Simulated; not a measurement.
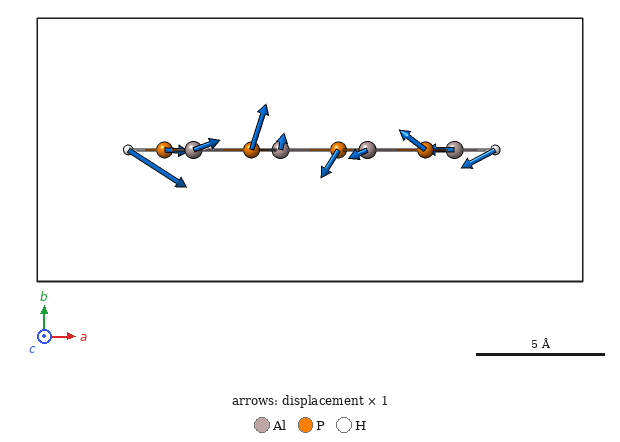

A relaxation of a wire of composition Al₂P₂H. The starting structure is drawn; blue arrows show the displacements (the part carried along by the change of the cell is left out), at their true length.

The picture is a ball-and-stick view of the 2 repeat of the cell, with the vacuum cut short, seen along the c axis.

Case: zigzag ribbon, 4 formula units a period, edges capped with H, edge spins opposed.

All numbers below come from DFT PBE, scalar-relativistic, plane waves, PAW.

Input file:
```yaml
crystal:
  lattice:
    - [23.4, 0.0, 0.0]
    - [0.0, 9.3, 0.0]
    - [0.0, 0.0, 3.9395179293]
  atoms:
    - { symbol: Al, position: [0.3017537, 0.4998657827, 0.0] }
    - { symbol: Al, position: [0.4475538114, 0.4998657827, 0.5] }
    - { symbol: Al, position: [0.5933539227, 0.4998657827, 1.0] }
    - { symbol: Al, position: [0.739154034, 0.4998657827, 0.5], spin: -1.0 }
    - { symbol: P, position: [0.2531536629, 0.5001342173, 0.5], spin: 1.0 }
    - { symbol: P, position: [0.3989537742, 0.5001342173, 0.0] }
    - { symbol: P, position: [0.5447538856, 0.5001342173, 0.5] }
    - { symbol: P, position: [0.6905539969, 0.5001342173, 0.0] }
    - { symbol: H, position: [0.8075300612, 0.5000546148, 0.5] }
    - { symbol: H, position: [0.1924699388, 0.4999666288, 0.5] }
basis:
  ecutwfc: 420
kpoints:
  mp_grid: { grid: [1, 1, 14] }
hamiltonian:
  xc: pbe
scf:
  occupations: { method: gaussian, width: 0.05 }
output:
  forces: true
  stress: true
  eigenvalues: true
  populations: true
  write_density: true
  write_potential: true
  elf: true
  volumetric_format: npy
magnetization:
  spin_polarized: true
relax:
  adjacent_minimum: "off"
  f_tol: 0.02
  max_steps: 45
  cell: { fix: [a, b, alpha, beta, gamma], stress_tol: 0.03 }
```

Run as
```bash
dft run input.yaml --threads 4 --pin off --max-ram 11264MiB --backend cpu --events-out ev --progress --plain --runs-dir out
```

Which element moves most?

Answer. Hydrogen: up to 2.74 Å, against 1.92 Å for phosphorus.

Describe the change and its energy.

Answer. The energy falls by 0.464 eV per cell of the calculation in 34 accepted moves (40 points after the start). Largest force component: 0.52 eV/Å at the start, 0.013 eV/Å at the end. The line search rejected the trial steps at points 8, 12, 21, 26, 31 of the run, counted from 0. At 1 point the geometry stayed and the basis and grid were re-selected for the new cell (energy shift of 1.3 meV per cell of the calculation at most each time). The atom that moves furthest relative to the centre of the atoms is H10 (2.74 Å). By element the largest moves are H 2.74 Å, P 1.92 Å, Al 1.18 Å. Along the periodic axis the drawn cell goes c 7.879 → 7.662 Å (−2.8 %). Near-neighbour distances that change, for instance: Al2–P6 2.274 → 2.337 Å, Al3–P7 2.274 → 2.326 Å, Al1–P5 2.274 → 2.317 Å, Al4–P8 2.274 → 2.308 Å. Among the angles between lasting bonds that change: Al1–P6–Al2 120.0° → 85.8°, Al2–P7–Al3 120.0° → 91.4°, Al3–P8–Al4 120.0° → 102.1°. The program noted that the starting moments weren't kept.

Run time: the PBE cell relaxation behind this (10 atoms in its input) took 33 min of wall time on 4 threads of Intel Xeon at 2.5 GHz (Skylake/Cascade Lake), with a peak memory of 1.4 GiB. The host was shared, so the time is rough. The program was a development build.
